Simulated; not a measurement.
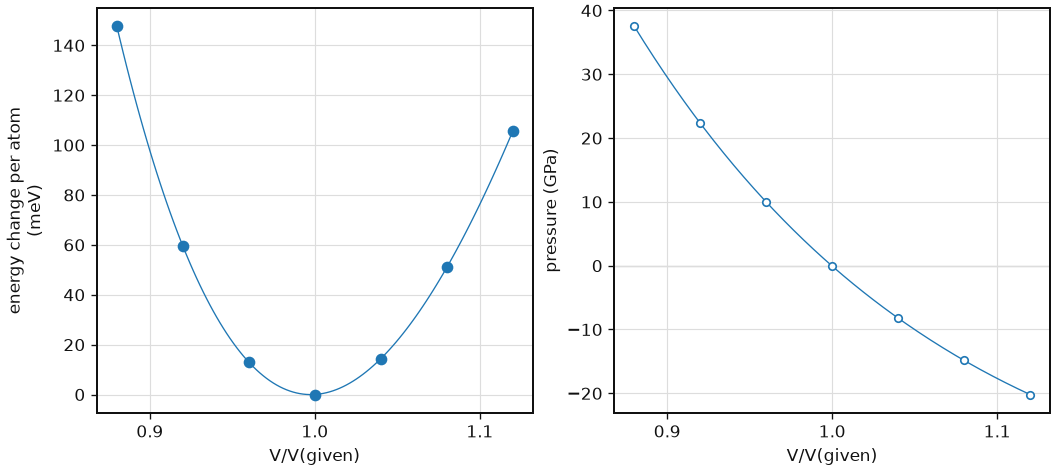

Plotted: energy change per atom and pressure against V/V(given) for Cr, space group Fm-3m (No. 225).

The given structure:
```cif
data_structure
_symmetry_space_group_name_H-M 'P 1'
_symmetry_Int_Tables_number 1
_cell_length_a 2.5761
_cell_length_b 2.5761
_cell_length_c 2.5761
_cell_angle_alpha 60.000
_cell_angle_beta 60.000
_cell_angle_gamma 60.000
_cell_volume 12.09
loop_
_atom_site_label
_atom_site_type_symbol
_atom_site_fract_x
_atom_site_fract_y
_atom_site_fract_z
_atom_site_occupancy
Cr1 Cr 0.00000 0.00000 0.00000 1
```

Method: plane-wave DFT, scalar-relativistic PAW made under PBE with cores redone for the functional, no dispersion; the given relaxed cell is scaled uniformly, energy at zero smearing counts from the unscaled cell, pressure at the given Fermi-Dirac smearing is positive in compression. Level: revPBE, no spin polarisation.

- wave cutoff: 420 eV
- smearing width: 0.1 eV
- k mesh: 17×17×17

V(given) is 12.09 Å³/atom.

What equilibrium volume and bulk modulus follow from the curve?

Answer. A third-order Birch–Murnaghan fit gives V0 = 12.06 Å³/atom, B0 = 228 GPa and B′ = 4.2.

What does the pressure do across the range?

Answer. It falls from 37.53 GPa at V/V(given) 0.88 to −20.20 GPa at 1.12, and changes sign near 1.00.

Keep in mind: held non-magnetic: a magnetic state may lie lower.

The computed values:

```json
{"V/V(given)": "0.88", "energy change per atom (meV)": "148", "pressure (GPa)": "37.53"}
{"V/V(given)": "0.92", "energy change per atom (meV)": "60", "pressure (GPa)": "22.34"}
{"V/V(given)": "0.96", "energy change per atom (meV)": "13", "pressure (GPa)": "9.99"}
{"V/V(given)": "1.00", "energy change per atom (meV)": "0", "pressure (GPa)": "-0.06"}
{"V/V(given)": "1.04", "energy change per atom (meV)": "14", "pressure (GPa)": "-8.22"}
{"V/V(given)": "1.08", "energy change per atom (meV)": "51", "pressure (GPa)": "-14.85"}
{"V/V(given)": "1.12", "energy change per atom (meV)": "106", "pressure (GPa)": "-20.20"}
```

Time and hardware: 7 timed runs behind this (revPBE equation of state) needed 0.57 to 0.87 s of wall time each (median 0.71 s), on 2 threads (processor not recorded). The program was a development build.
